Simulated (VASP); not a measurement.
**SiS₂: density, localisation and related maps**

```xyz
9
Lattice="-1.6133 2.7943 0.0000 3.2265 0.0000 0.0000 0.0000 0.0000 -18.7510" Properties=species:S:1:pos:R:3 pbc="T T T"
Si    1.6133    0.9314  -12.5006
Si    0.0000    1.8628   -6.2503
Si    0.0000    0.0000    0.0000
S     0.0000    1.8628  -17.3012
S     0.0000    0.0000  -11.0509
S     1.6133    0.9314   -4.8004
S     0.0000    0.0000  -13.9506
S     1.6133    0.9314   -7.7003
S     0.0000    1.8628   -1.4498
```

Space group R3m; started from the 3R (MoS2) bulk prototype, which need not be the ambient phase; changed on purpose from its base cell (uniaxial z strain +4.0%).

Level of theory: DFT, PBE, plane waves, PAW (VASP 6.6.1).

The density is the valence pseudo-density of a PAW calculation; it isn't the true density close to the nuclei.

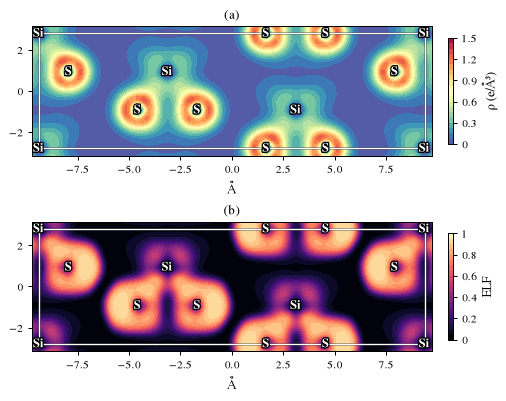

Figure 1. (a) valence electron density; (b) ELF on the (110) plane of the conventional cell.

Read the bonding off the picture.

Answer. Atoms in the plane: Si and S. Si–S (2.36 Å): the density is about 0.59 e/Å³ at the midpoint; the ELF peaks at about 0.90 between the atoms. Between the atoms the lowest density in this plane is 0.01 e/Å³. The ELF also peaks beside S, away from the bonds: lone-pair regions.

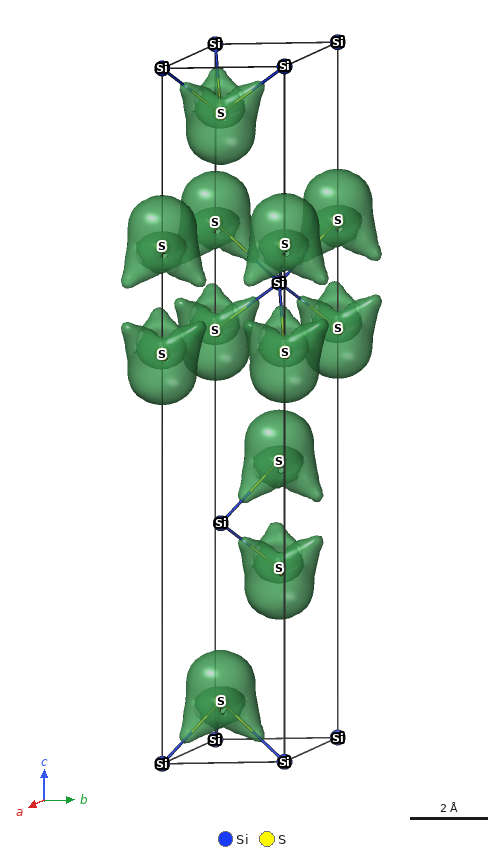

Figure 2. Isosurface of the electron localisation function at 0.8 (green), seen slightly off an axis. Core shells and regions of very low density are left out. Sticks mark near contacts.

Identify the bonds, lone pairs and shells in this picture.

Answer. The surface consists of six regions on S in which the atom's valence shell and bonds are merged, counted in one cell of 9 atoms. Any copies at cell faces, edges or corners count once.

Cost: the PBE single point behind this (3 atoms in its input) took 7.4 min (wall time) on one MPI rank of Intel Xeon Platinum 8488C. Launch command: `mpirun -np 1 vasp_std`. The host was shared with other jobs, which can slow a run.
